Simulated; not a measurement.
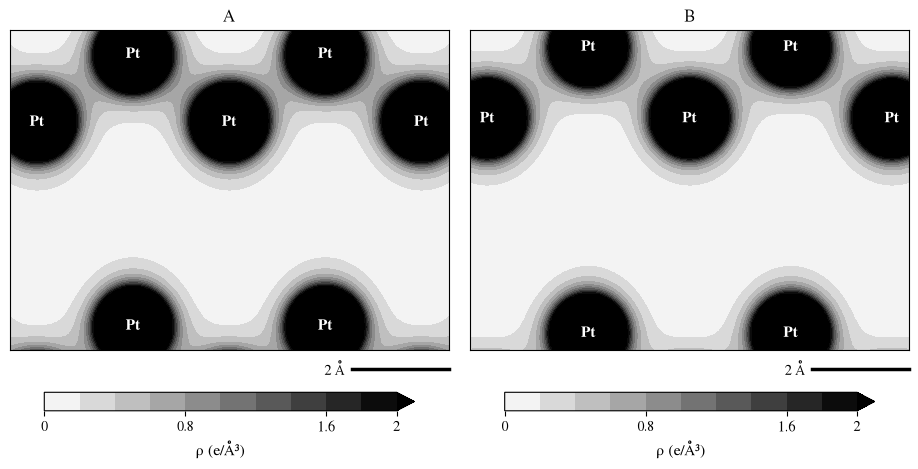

Pt. The valence charge density (pseudo) of two cells that differ in size, on the (101̄) plane of each (indices in the axes of the calculation cell), at one length scale and on one colour scale; one has 22.1 and the other 25.8 Å³ an atom.

Computed with DFT, PBEsol, plane waves (420 eV) with PAW, scalar-relativistic.

Core electrons are frozen (PAW), and the valence fields are smoothed inside the atomic spheres.

### Which panel shows the smaller cell, and what does the compression change?

Panel A is the smaller cell, by 14 % in volume. From the larger cell to the smaller, the shortest Pt–Pt contact goes from 2.56 to 2.43 Å, and the density at its midpoint from 0.58 to 0.73 e/Å³; the pressure goes from −11 to 6 GPa.

Cost: of two timed runs behind this (PBEsol equation of state; inputs of 2 atoms), the shorter took 1.7 s of wall time and the longer 1.9 s, on 2 threads (processor not recorded). The program was a development build.
